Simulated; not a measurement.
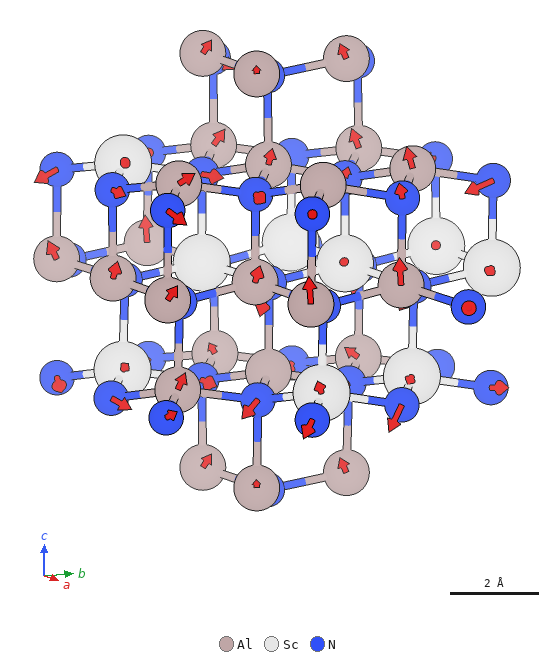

A relaxation of solid Al$_{30}$Sc$_{18}$N$_{48}$ (a generated structure, set up in P1). The starting structure is drawn; red arrows show the displacements (the part carried along by the change of the cell is left out), 3 times their true length.

The picture is a ball-and-stick view of the atoms within 5.8 Å of the atom that moves most (axes of the cell of the calculation), seen slightly off an axis.

Level of theory: DFT, PBEsol, PAW, plane waves. Settings: plane-wave cutoff 420 eV; k-point mesh 1 × 1 × 1; mesh shifted by (0.5, 0.5, 0.5); no spin polarisation; cell relaxed at fixed alpha, beta, gamma; force threshold 0.03 eV/Å; at most 80 steps.

Q: Atoms of which element are displaced furthest, and by how much?

A: Nitrogen: up to 0.33 Å, against 0.24 Å for aluminium.

Q: What did the optimiser do to the structure, and how much energy did it gain?

A: Over 6 accepted moves (9 points after the start) the energy falls by 133 meV per atom. The largest force component goes from 4.6 to 0.0092 eV/Å. The pressure goes from 3.50 to 0.02 GPa. The line search rejected the trial step at point 3 of the run, counted from 0. The SCF was repeated twice at an unchanged geometry on a basis and grid sized afresh for the cell, which shifted the energy by 0.8 meV per atom at most. The largest move relative to the cell is that of an N atom, 0.33 Å roughly along [2 −2 −3]. Largest moves by element: N 0.33 Å, Al 0.24 Å, Sc 0.17 Å. The volume changes by +1.3 %, with a 10.000 → 9.838 Å (−1.6 %), b 11.547 → 11.411 Å (−1.2 %), c 9.564 → 9.967 Å (+4.2 %). Near-neighbour distances that change, for instance: Al–N 2.104 → 1.890 Å, N–Sc 1.869 → 2.067 Å, N–Sc 1.912 → 2.081 Å, N–Sc 1.940 → 2.109 Å. Bond angles that change, for instance: Al–N–Al 98.8° → 116.9°, Al–N–Sc 99.9° → 117.3°, Al–N–Al 100.9° → 116.6°. The space group stays P1 (No. 1). The run took 86 s on 7 threads of Arm Neoverse-V2, peak memory 2.6 GiB.
